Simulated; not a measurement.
**Geometry relaxation of NbN (part 1 of 3)**

- system: NbN (P6₃/mmc, 4 atoms in the cell)
- method: DFT, PBE, PAW with the program's default frozen-core files, scalar-relativistic, no spin polarisation

The structure was built on a prototype by a generator; it need not be a known phase. Its volume is 0.62 times that of the source entry. It belongs to a series of runs on one base structure; here: NiAs relaxed under pressure, PAW files.

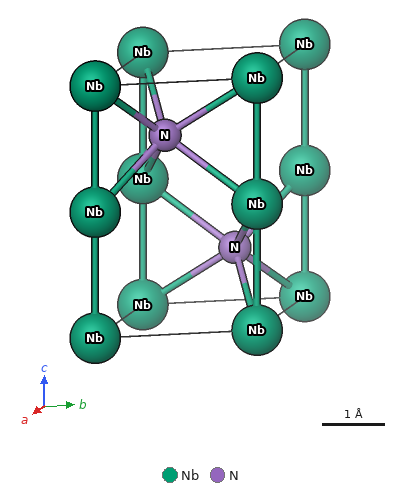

The structure as given in the input (ball-and-stick view of the cell of the calculation, seen slightly off an axis).

Input:
```yaml
crystal:
  lattice:
    - [2.7127578921, 0.0, 0.0]
    - [-1.3563789461, 2.3493172489, 0.0]
    - [0.0, 0.0, 4.2047747328]
  atoms:
    - { symbol: Nb, position: [0.0, 0.0, 0.0] }
    - { symbol: Nb, position: [0.0, 0.0, 0.5] }
    - { symbol: "N", position: [0.3333333333, 0.6666666667, 0.25] }
    - { symbol: "N", position: [0.6666666667, 0.3333333333, 0.75] }
kpoints:
  mp_grid: { grid: [12, 12, 7] }
scf:
  occupations: { method: fermi_dirac, width: 0.05 }
hamiltonian:
  xc: pbe
  pseudopotentials: { kind: paw }
output:
  forces: true
  stress: true
  eigenvalues: true
relax:
  f_tol: 0.005
  max_steps: 40
  cell: { p_target: 410.0, stress_tol: 0.205 }
```

Hardware: 1 thread of Intel Xeon (Sapphire Rapids), 64 GiB of memory available, shared host.

Launch command:
```bash
dft run input.yaml --threads 1 --pin off --max-ram 3584MiB --backend cpu --events-out ev --progress --plain --runs-dir out
```

Output:
```
Engine: dft, x86_64-unknown-linux-gnu
Pseudopotentials: kind: paw
Pseudopotential: Nb, paw, valence charge 13, recommended cutoff 420 eV (normal), Nb.paw
Pseudopotential: N, paw, valence charge 5, recommended cutoff 420 eV (normal), N.paw
Functional definition: PBE
  parameter kappa = 0.804
  parameter beta = 0.06672455060314922
  exchange = pbe_x(kappa = kappa, mu = beta*pi^2/3)
  correlation = pbe_c(beta = beta)
Crystal: 4 atoms, lattice volume = 26.798 Å³
Basis set: ecut = 420 eV, 537 PW (Γ), exchange–correlation on 40×40×60 points (8 copies of the dense FFT grid, shifted against one another)
Bands: 22, of which v1, the nominal top of the filled ones, is band 18 counted from 1 (17 counted from 0)
Symmetry: 24 space group operations
Space group: P63/mmc (ITA 194), of the structure as read, at distance tolerance 3.0e-5 Å
k-points: 76 of 1008
Non-local potential: Nb, projectors of the file, l = 0: 3, l = 1: 2, l = 2: 2, l = 3: 1
Non-local potential: N, projectors of the file, l = 0: 2, l = 1: 2, l = 2: 1
PAW form: soft (Blöchl's): semilocal exchange-correlation on the pseudo side does not see the compensation charge
PAW one-centre angular grid: Nb, 590 points (default); XC on 64 Gauss nodes
PAW one-centre angular grid: N, 110 points (default); XC on 64 Gauss nodes
Initial density: superposition of atomic densities (neutral atoms: chi_scale 0, normalization atom), corrected by the library's trained network
Initial wavefunctions: pseudopotential atomic-orbital guess
Functional: x = pbe(κ = 0.804, μ = 0.2195149727645171), c = pbe(β = 0.06672455060314922)
SCF iter   1: F=—  HF=-9857.182863 eV  |F-HF|=—  |Δ(HF+E_count)|=         —  Δρ=2.09e-2  dr2=9.25e-2  ethr=1.77e-3  ⟨swp⟩=5.6  Hψ=8417  notcnv=0
preconditioner: auto → none  [metal: Δε(μ)=0.008 eV  Ē_g=20.733 eV  σ=0.050 eV  W_gap=0.04  n_scr=8 (ndim 8)  ℏωp=40.6 eV  f_vac=0.000  D(μ)=1.64/eV (n_scr^D=22)  sad-step TF]
SCF iter   2: F=—  HF=-9857.169031 eV  |F-HF|=—  |Δ(HF+E_count)|=   1.38e-2  Δρ=1.29e-2  dr2=3.84e-2  ethr=2.57e-4  ⟨swp⟩=1.9  Hψ=2538  notcnv=0
SCF iter   3: F=—  HF=-9857.160034 eV  |F-HF|=—  |Δ(HF+E_count)|=   9.00e-3  Δρ=1.37e-3  dr2=2.01e-4  ethr=1.07e-4  ⟨swp⟩=3.0  Hψ=3337  notcnv=0
SCF iter   4: F=—  HF=-9857.160091 eV  |F-HF|=—  |Δ(HF+E_count)|=   5.66e-5  Δρ=3.16e-4  dr2=1.91e-5  ethr=5.58e-7  ⟨swp⟩=2.8  Hψ=2940  notcnv=0
SCF iter   5: F=—  HF=-9857.160111 eV  |F-HF|=—  |Δ(HF+E_count)|=   2.03e-5  Δρ=4.65e-5  dr2=1.76e-7  ethr=5.32e-8  ⟨swp⟩=2.0  Hψ=2421  notcnv=0
SCF iter   6: F=-9857.160111 eV  HF=-9857.160111 eV  |F-HF|=2.55e-9  |Δ(HF+E_count)|=   3.95e-8  Δρ=6.95e-6  dr2=4.22e-9  ethr=2.78e-10  ⟨swp⟩=5.9  Hψ=7571  notcnv=0
SCF 1 converged in 6 iterations: F = -9857.160111 eV  dr2 = 4.22e-9
  greatest PAW one-centre occupation: 1.005 electrons in one spin orbital (limit 2), on the Nb atom at site 1 (counted from 0), in its partial waves of l = 1
relax step   1: F+E_penalty+E_count = -9857.16011145 eV  Δ(F+E_penalty+E_count) = +0.000e0 eV  max|allowed force component| = 1.850e-16 eV/Å  Δτ_max = 0.0000 Å  P = +463.460 GPa  Ω = 26.798 Å³  (6 SCF iters, dr2 threshold 1.00e-7 eV, accepted)
Crystal: 4 atoms, lattice volume = 27.453 Å³
Basis set: ecut = 420 eV, 549 PW (Γ), exchange–correlation on 40×40×60 points (8 copies of the dense FFT grid, shifted against one another)
Initial density: handed on by an earlier stage of this run
Initial wavefunctions: those handed on with the density
iter 1 solved again at ethr=1.56e-4 eV; its pass at ethr=3.10e-3 eV (dr2=5.61e-2 eV) is discarded
SCF iter   1: F=—  HF=-9860.286878 eV  |F-HF|=—  |Δ(HF+E_count)|=         —  Δρ=1.56e-2  dr2=5.63e-2  ethr=1.56e-4  ⟨swp⟩=1.1  Hψ=12344  notcnv=0
preconditioner: auto → Kerker (q_TF=auto, 2.854 Å⁻¹)  [metal: Δε(μ)=0.020 eV  Ē_g=20.471 eV  σ=0.050 eV  W_gap=0.10  n_scr=10 (ndim 8)  ℏωp=40.1 eV  f_vac=0.000  D(μ)=2.69/eV (n_scr^D=34)]
SCF iter   2: F=—  HF=-9860.273144 eV  |F-HF|=—  |Δ(HF+E_count)|=   1.37e-2  Δρ=8.06e-3  dr2=1.68e-2  ethr=1.56e-4  ⟨swp⟩=2.7  Hψ=2556  notcnv=0
SCF iter   3: F=—  HF=-9860.267404 eV  |F-HF|=—  |Δ(HF+E_count)|=   5.74e-3  Δρ=2.03e-3  dr2=9.97e-4  ethr=4.66e-5  ⟨swp⟩=2.9  Hψ=3216  notcnv=0
SCF iter   4: F=—  HF=-9860.267116 eV  |F-HF|=—  |Δ(HF+E_count)|=   2.88e-4  Δρ=5.19e-4  dr2=3.71e-5  ethr=2.77e-6  ⟨swp⟩=2.2  Hψ=2575  notcnv=0
SCF iter   5: F=—  HF=-9860.267194 eV  |F-HF|=—  |Δ(HF+E_count)|=   7.77e-5  Δρ=8.09e-5  dr2=8.23e-7  ethr=1.03e-7  ⟨swp⟩=2.4  Hψ=3131  notcnv=0
SCF iter   6: F=-9860.267194 eV  HF=-9860.267194 eV  |F-HF|=1.24e-8  |Δ(HF+E_count)|=   3.08e-7  Δρ=1.35e-5  dr2=3.45e-8  ethr=1.11e-9  ⟨swp⟩=5.6  Hψ=7242  notcnv=0
SCF 2 converged in 6 iterations: F = -9860.267194 eV  dr2 = 3.45e-8
  greatest PAW one-centre occupation: 1.004 electrons in one spin orbital (limit 2), on the Nb atom at site 0 (counted from 0), in its partial waves of l = 1
relax step   2: F+E_penalty+E_count = -9860.26719440 eV  Δ(F+E_penalty+E_count) = -3.107e0 eV  max|allowed force component| = 6.476e-16 eV/Å  Δτ_max = 0.0000 Å  P = +413.047 GPa  Ω = 27.453 Å³  energy of the carried Pulay correction = -2.914e-3 eV  (6 SCF iters, dr2 threshold 4.00e-7 eV, accepted)
Crystal: 4 atoms, lattice volume = 27.266 Å³
iter 1 solved again at ethr=1.81e-4 eV; its pass at ethr=3.10e-3 eV (dr2=6.51e-2 eV) is discarded
SCF iter   1: F=—  HF=-9861.261049 eV  |F-HF|=—  |Δ(HF+E_count)|=         —  Δρ=1.70e-2  dr2=6.55e-2  ethr=1.81e-4  ⟨swp⟩=1.0  Hψ=12512  notcnv=0
preconditioner: auto → Kerker (q_TF=auto, 2.858 Å⁻¹)  [metal: Δε(μ)=0.051 eV  Ē_g=20.541 eV  σ=0.050 eV  W_gap=0.25  n_scr=10 (ndim 8)  ℏωp=40.2 eV  f_vac=0.000  D(μ)=1.19/eV (n_scr^D=10)]
SCF iter   2: F=—  HF=-9861.244020 eV  |F-HF|=—  |Δ(HF+E_count)|=   1.70e-2  Δρ=1.00e-2  dr2=2.40e-2  ethr=1.81e-4  ⟨swp⟩=1.6  Hψ=1739  notcnv=0
SCF iter   3: F=—  HF=-9861.234631 eV  |F-HF|=—  |Δ(HF+E_count)|=   9.39e-3  Δρ=1.13e-3  dr2=1.47e-4  ethr=6.66e-5  ⟨swp⟩=2.0  Hψ=3199  notcnv=0
SCF iter   4: F=—  HF=-9861.234735 eV  |F-HF|=—  |Δ(HF+E_count)|=   1.05e-4  Δρ=3.04e-4  dr2=1.56e-5  ethr=4.08e-7  ⟨swp⟩=2.0  Hψ=2508  notcnv=0
SCF iter   5: F=—  HF=-9861.234733 eV  |F-HF|=—  |Δ(HF+E_count)|=   2.16e-6  Δρ=6.08e-5  dr2=5.07e-7  ethr=4.32e-8  ⟨swp⟩=2.0  Hψ=2476  notcnv=0
SCF iter   6: F=-9861.234733 eV  HF=-9861.234733 eV  |F-HF|=9.69e-9  |Δ(HF+E_count)|=   1.56e-7  Δρ=1.52e-5  dr2=2.18e-8  ethr=1.11e-9  ⟨swp⟩=5.5  Hψ=7102  notcnv=0
the search or the solves at the SCF's close seem to have found levels that the self-consistency loop had missed (the run counts 1). By its estimate they hold under 1e-12 electrons; where the run keeps them, the occupations were computed again with them
SCF 3 converged in 6 iterations: F = -9861.234733 eV  dr2 = 2.18e-8
  greatest PAW one-centre occupation: 1.004 electrons in one spin orbital (limit 2), on the Nb atom at site 1 (counted from 0), in its partial waves of l = 1
relax step   3: F+E_penalty+E_count = -9861.23473307 eV  Δ(F+E_penalty+E_count) = -9.675e-1 eV  max|allowed force component| = 1.018e-16 eV/Å  Δτ_max = 0.0000 Å  P = +412.737 GPa  Ω = 27.266 Å³  energy of the carried Pulay correction = -2.184e-3 eV  (6 SCF iters, dr2 threshold 4.00e-7 eV, accepted)
Crystal: 4 atoms, lattice volume = 26.943 Å³
Basis set: ecut = 420 eV, 527 PW (Γ), exchange–correlation on 40×40×60 points (8 copies of the dense FFT grid, shifted against one another)
iter 1 solved again at ethr=1.59e-4 eV; its pass at ethr=3.10e-3 eV (dr2=5.72e-2 eV) is discarded
SCF iter   1: F=—  HF=-9861.643404 eV  |F-HF|=—  |Δ(HF+E_count)|=         —  Δρ=1.57e-2  dr2=5.75e-2  ethr=1.59e-4  ⟨swp⟩=1.0  Hψ=12692  notcnv=0
preconditioner: auto → Kerker (q_TF=auto, 2.863 Å⁻¹)  [metal: Δε(μ)=0.056 eV  Ē_g=20.703 eV  σ=0.050 eV  W_gap=0.26  n_scr=10 (ndim 8)  ℏωp=40.5 eV  f_vac=0.000  D(μ)=0.92/eV (n_scr^D=2)]
SCF iter   2: F=—  HF=-9861.627735 eV  |F-HF|=—  |Δ(HF+E_count)|=   1.57e-2  Δρ=9.25e-3  dr2=2.12e-2  ethr=1.59e-4  ⟨swp⟩=1.5  Hψ=1725  notcnv=0
SCF iter   3: F=—  HF=-9861.619008 eV  |F-HF|=—  |Δ(HF+E_count)|=   8.73e-3  Δρ=1.08e-3  dr2=1.35e-4  ethr=5.88e-5  ⟨swp⟩=2.0  Hψ=3174  notcnv=0
SCF iter   4: F=—  HF=-9861.619129 eV  |F-HF|=—  |Δ(HF+E_count)|=   1.21e-4  Δρ=1.46e-4  dr2=3.62e-6  ethr=3.76e-7  ⟨swp⟩=2.5  Hψ=2822  notcnv=0
SCF iter   5: F=—  HF=-9861.619129 eV  |F-HF|=—  |Δ(HF+E_count)|=   9.51e-8  Δρ=5.51e-5  dr2=5.10e-7  ethr=1.11e-9  ⟨swp⟩=7.0  Hψ=8409  notcnv=0
SCF iter   6: F=-9861.619129 eV  HF=-9861.619129 eV  |F-HF|=2.03e-9  |Δ(HF+E_count)|=   9.32e-8  Δρ=1.12e-5  dr2=1.78e-8  ethr=1.11e-9  ⟨swp⟩=5.0  Hψ=6085  notcnv=0
SCF 4 converged in 6 iterations: F = -9861.619129 eV  dr2 = 1.78e-8
relax step   4: F+E_penalty+E_count = -9861.61912856 eV  Δ(F+E_penalty+E_count) = -3.844e-1 eV  max|allowed force component| = 3.701e-17 eV/Å  Δτ_max = 0.0000 Å  P = +419.554 GPa  Ω = 26.943 Å³  energy of the carried Pulay correction = -8.543e-4 eV  (6 SCF iters, dr2 threshold 4.00e-7 eV, accepted)
Crystal: 4 atoms, lattice volume = 26.708 Å³
Basis set: ecut = 420 eV, 503 PW (Γ), exchange–correlation on 40×40×60 points (8 copies of the dense FFT grid, shifted against one another)
iter 1 solved again at ethr=9.35e-5 eV; its pass at ethr=3.10e-3 eV (dr2=3.36e-2 eV) is discarded
SCF iter   1: F=—  HF=-9861.788898 eV  |F-HF|=—  |Δ(HF+E_count)|=         —  Δρ=1.24e-2  dr2=3.38e-2  ethr=9.35e-5  ⟨swp⟩=1.1  Hψ=12640  notcnv=0
preconditioner: auto → none  [metal: Δε(μ)=0.012 eV  Ē_g=20.829 eV  σ=0.050 eV  W_gap=0.06  n_scr=4 (ndim 8)  ℏωp=40.6 eV  f_vac=0.000  D(μ)=1.11/eV (n_scr^D=4)]
SCF iter   2: F=—  HF=-9861.775000 eV  |F-HF|=—  |Δ(HF+E_count)|=   1.39e-2  Δρ=3.73e-3  dr2=1.81e-3  ethr=9.35e-5  ⟨swp⟩=2.9  Hψ=3224  notcnv=0
SCF iter   3: F=—  HF=-9861.774608 eV  |F-HF|=—  |Δ(HF+E_count)|=   3.92e-4  Δρ=9.57e-4  dr2=4.83e-5  ethr=5.03e-6  ⟨swp⟩=2.0  Hψ=2793  notcnv=0
SCF iter   4: F=—  HF=-9861.774741 eV  |F-HF|=—  |Δ(HF+E_count)|=   1.33e-4  Δρ=6.09e-5  dr2=5.68e-7  ethr=1.34e-7  ⟨swp⟩=1.6  Hψ=2317  notcnv=0
iter 5 did not close the SCF: its close was put off for the readings that it lacked (scf_convergence_deferred on its scf_iter line)
SCF iter   5: F=-9861.774741 eV  HF=-9861.774741 eV  |F-HF|=2.47e-10  |Δ(HF+E_count)|=   9.67e-8  Δρ=8.19e-6  dr2=4.63e-9  ethr=1.58e-9  ⟨swp⟩=2.0  Hψ=2425  notcnv=0
SCF iter   6: F=-9861.774741 eV  HF=-9861.774741 eV  |F-HF|=3.64e-12  |Δ(HF+E_count)|=   1.09e-9  Δρ=1.02e-6  dr2=8.18e-11  ethr=1.29e-11  ⟨swp⟩=1.8  Hψ=5559  notcnv=0
SCF 5 converged in 6 iterations: F = -9861.774741 eV  dr2 = 8.18e-11
relax step   5: F+E_penalty+E_count = -9861.77474079 eV  Δ(F+E_penalty+E_count) = -1.556e-1 eV  max|allowed force component| = 1.573e-16 eV/Å  Δτ_max = 0.0000 Å  P = +419.445 GPa  Ω = 26.708 Å³  energy of the carried Pulay correction = +1.055e-4 eV  (6 SCF iters, dr2 threshold 4.00e-7 eV, accepted)
Crystal: 4 atoms, lattice volume = 26.658 Å³
iter 1 solved again at ethr=8.33e-5 eV; its pass at ethr=3.10e-3 eV (dr2=3.00e-2 eV) is discarded
SCF iter   1: F=—  HF=-9861.879117 eV  |F-HF|=—  |Δ(HF+E_count)|=         —  Δρ=1.14e-2  dr2=3.11e-2  ethr=8.33e-5  ⟨swp⟩=1.4  Hψ=12007  notcnv=0
preconditioner: auto → none  [metal: Δε(μ)=0.083 eV  Ē_g=20.835 eV  σ=0.050 eV  W_gap=0.36  n_scr=4 (ndim 8)  ℏωp=40.7 eV  f_vac=0.000  D(μ)=0.75/eV (n_scr^D=2)]
SCF iter   2: F=—  HF=-9861.867953 eV  |F-HF|=—  |Δ(HF+E_count)|=   1.12e-2  Δρ=3.28e-3  dr2=1.56e-3  ethr=8.33e-5  ⟨swp⟩=2.5  Hψ=2897  notcnv=0
SCF iter   3: F=—  HF=-9861.867640 eV  |F-HF|=—  |Δ(HF+E_count)|=   3.13e-4  Δρ=8.11e-4  dr2=3.95e-5  ethr=4.33e-6  ⟨swp⟩=2.5  Hψ=2956  notcnv=0
SCF iter   4: F=—  HF=-9861.867631 eV  |F-HF|=—  |Δ(HF+E_count)|=   9.09e-6  Δρ=1.33e-4  dr2=1.76e-6  ethr=1.10e-7  ⟨swp⟩=2.3  Hψ=2471  notcnv=0
iter 5 did not close the SCF: its close was put off for the readings that it lacked (scf_convergence_deferred on its scf_iter line)
SCF iter   5: F=-9861.867631 eV  HF=-9861.867631 eV  |F-HF|=5.68e-9  |Δ(HF+E_count)|=   1.19e-7  Δρ=1.37e-5  dr2=1.68e-8  ethr=4.90e-9  ⟨swp⟩=2.2  Hψ=2546  notcnv=0
SCF iter   6: F=-9861.867631 eV  HF=-9861.867631 eV  |F-HF|=4.17e-10  |Δ(HF+E_count)|=   3.78e-9  Δρ=2.25e-6  dr2=6.49e-10  ethr=4.67e-11  ⟨swp⟩=2.4  Hψ=5714  notcnv=0
SCF 6 converged in 6 iterations: F = -9861.867631 eV  dr2 = 6.49e-10
  greatest PAW one-centre occupation: 1.005 electrons in one spin orbital (limit 2), on the Nb atom at site 0 (counted from 0), in its partial waves of l = 1
relax step   6: F+E_penalty+E_count = -9861.86763145 eV  Δ(F+E_penalty+E_count) = -9.289e-2 eV  max|allowed force component| = 1.850e-16 eV/Å  Δτ_max = 0.0000 Å  P = +409.211 GPa  Ω = 26.658 Å³  energy of the carried Pulay correction = +2.605e-4 eV  (6 SCF iters, dr2 threshold 4.00e-7 eV, accepted)
Crystal: 4 atoms, lattice volume = 26.624 Å³
iter 1 solved again at ethr=1.96e-7 eV; its pass at ethr=3.10e-3 eV (dr2=7.05e-5 eV) is discarded
```

Timing: the run behind this (4 atoms in its input) took 25 s on one thread of Intel Xeon Platinum 8488C (Sapphire Rapids). The machine was shared, and the program was a development build.
